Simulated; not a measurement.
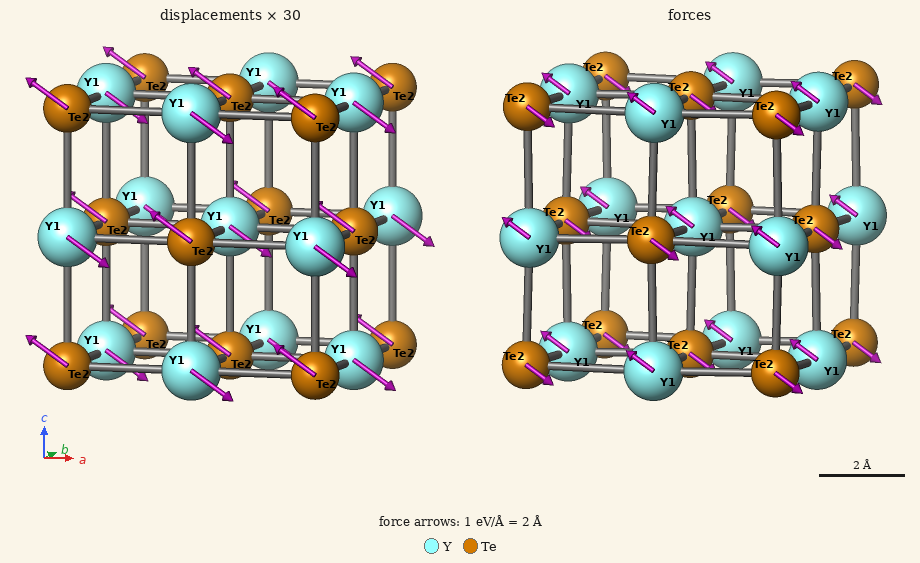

Left: solid YTe (built on the rocksalt type), with purple arrows for the displacements applied to it (without the part that the change of the cell carries along). Right: the displaced structure with the computed forces. Besides, the cell is strained by +0.9 % along [3 1 2], +0.7 % along [0 3 −1], −0.2 % along [2 −1 −3] (volume +1.5 %). The picture is a ball-and-stick view of the conventional cell (4 times the calculation's cell), seen slightly off an axis. Lengths and directions refer to the drawn axes.

Computed with an electronic-structure code, DFT PBE, scalar-relativistic, plane waves, PAW. Set-up: plane-wave cutoff 420 eV; k-point mesh 10 × 10 × 10; occupations gaussian; smearing width 0.05 eV; no spin polarisation.

> How do the forces relate to the distortion?

Atoms are displaced by 0.04 Å relative to the cell: Te2 0.04 Å roughly along [−3 0 2], Y1 0.04 Å roughly along [3 0 −2]. No relaxation follows. The energy rises by 10.9 meV per atom. Pressure: 0.0 GPa before, −0.7 GPa after. The principal stresses (compression positive) are −0.4 GPa along [1 0 −2], −0.5 GPa along [2 0 1], −1.1 GPa along b. The largest forces, 0.44 eV/Å, act on Y1 and Te2; on Te2 it points roughly along [3 0 −2]. The forces point straight back along the displacements (cosine −1.00). It is metallic before and after. Near-neighbour distances before and after: Te–Y 3.084 → 3.028 to 3.175 Å. The space group (tolerance 0.01 Å) goes from Fm-3m (No. 225) to P1 (No. 1).

Timing: of two timed runs behind this (PBE single point; inputs of 2 atoms), the shorter needed 1.1 s of wall time and the longer 16 s, on 2 threads of Arm Neoverse V2. Launch command: `dft run input.yaml --threads 2 --pin off --max-ram 2662MiB --backend cpu --events-out ev --progress --plain --runs-dir out`. The hosts were shared with other jobs. The program was a development build.
